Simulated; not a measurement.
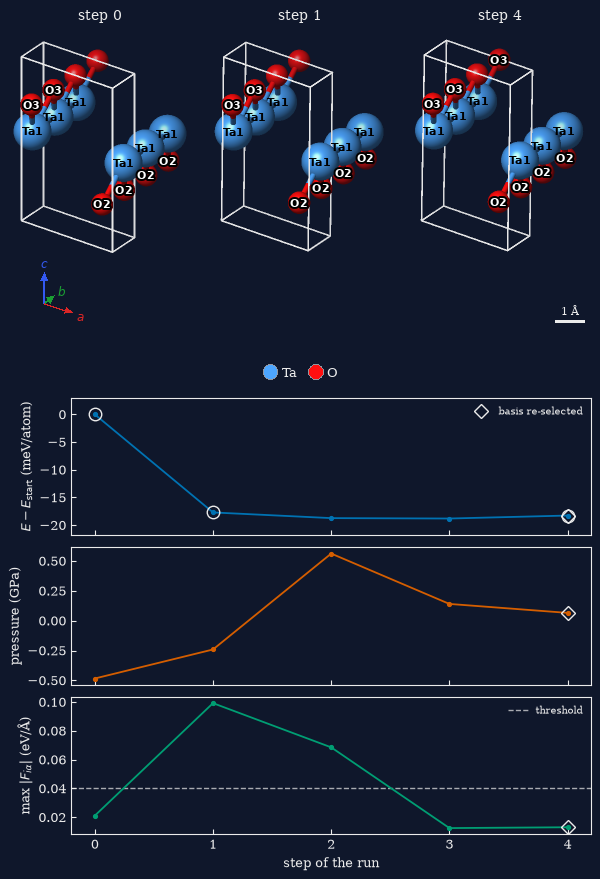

Frames of a relaxation of solid TaO2 (a generated structure, set up in P2/m) (coarse preliminary run), marked on the history of the run. A ball-and-stick model of the cell of the calculation, repeated 1 × 3 × 1 with one cell outlined, seen slightly off an axis.

Theory: DFT PBE, scalar-relativistic, plane waves, PAW.

The input:
```yaml
crystal:
  lattice:
    - [3.4225508309, 0.0, 0.0]
    - [0.0, 2.9518529652, 0.0]
    - [-1.6332540362, 0.0, 5.5713159936]
  atoms:
    - { symbol: Ta, position: [0.0, 0.5, 0.5] }
    - { symbol: O, position: [0.8889938183, 0.0, 0.270592111] }
    - { symbol: O, position: [0.1110061817, 0.0, 0.729407889] }
basis:
  ecutwfc: 420
kpoints:
  mp_grid: { grid: [6, 6, 4] }
hamiltonian:
  xc: pbe
scf:
  occupations: { method: gaussian, width: 0.1 }
  lower_state_search: "off"
output:
  forces: true
  stress: true
  eigenvalues: true
relax:
  adjacent_minimum: "off"
  f_tol: 0.04
  max_steps: 70
  cell: { stress_tol: 0.4 }
```

Launched with:
```bash
dft run input.yaml --threads 1 --pin off --max-ram 2560MiB --backend cpu --events-out ev --progress --plain --runs-dir out
```

### Describe the path.

The largest moves relative to the cell, 0.025 Å, are those of O2 and O3. O2 goes along [1 0 3]. Ta stays in place. The volume changes by −3.4 %, with a 3.423 → 3.236 Å (−5.5 %), b 2.952 → 2.969 Å (+0.6 %), c 5.806 → 5.871 Å (+1.1 %), β 106.3° → 105.4°. Among the contacts that change: Ta1–Ta1 3.423 → 3.236 Å, Ta1–Ta1 (another image) 2.952 → 2.969 Å. The space group stays P2/m (No. 10). After 3 accepted moves (4 points after the start) the energy has fallen by 18.3 meV per atom. The largest force component goes from 0.021 to 0.013 eV/Å. Pressure: −0.48 GPa at the start and 0.07 GPa at the end. At 1 point the geometry stayed and the basis and grid were re-selected for the new cell (energy shift of 0.5 meV per atom at most each time). The run took 24 s on 1 thread of Intel(R) Xeon(R) Platinum 8259CL CPU @ 2.50GHz (Skylake/Cascade Lake), with other jobs on the host, peak memory 0.4 GiB. Energy changes below include the shifts from bases selected anew. From step 0 to 1: O atoms move most (0.02 Å), volume −3.7 %, energy −17.7 meV per atom. From step 1 to 4: volume +0.3 %, energy −0.6 meV per atom.

| step | E − E(0), meV/atom | largest force component, eV/Å | pressure, GPa | volume, Å³/atom | note |
| --- | --- | --- | --- | --- | --- |
| 0 | 0.00 | 0.0211 | -0.48 | 18.762 |  |
| 1 | -17.70 | 0.0992 | -0.24 | 18.072 |  |
| 2 | -18.73 | 0.0685 | 0.56 | 17.925 |  |
| 3 | -18.80 | 0.0125 | 0.14 | 18.126 |  |
| 4 | -18.26 | 0.0131 | 0.07 | 18.126 | same geometry, new basis |

Limits of the set-up: an odd number of electrons was run without spin polarisation, which fails if the electron would localise.
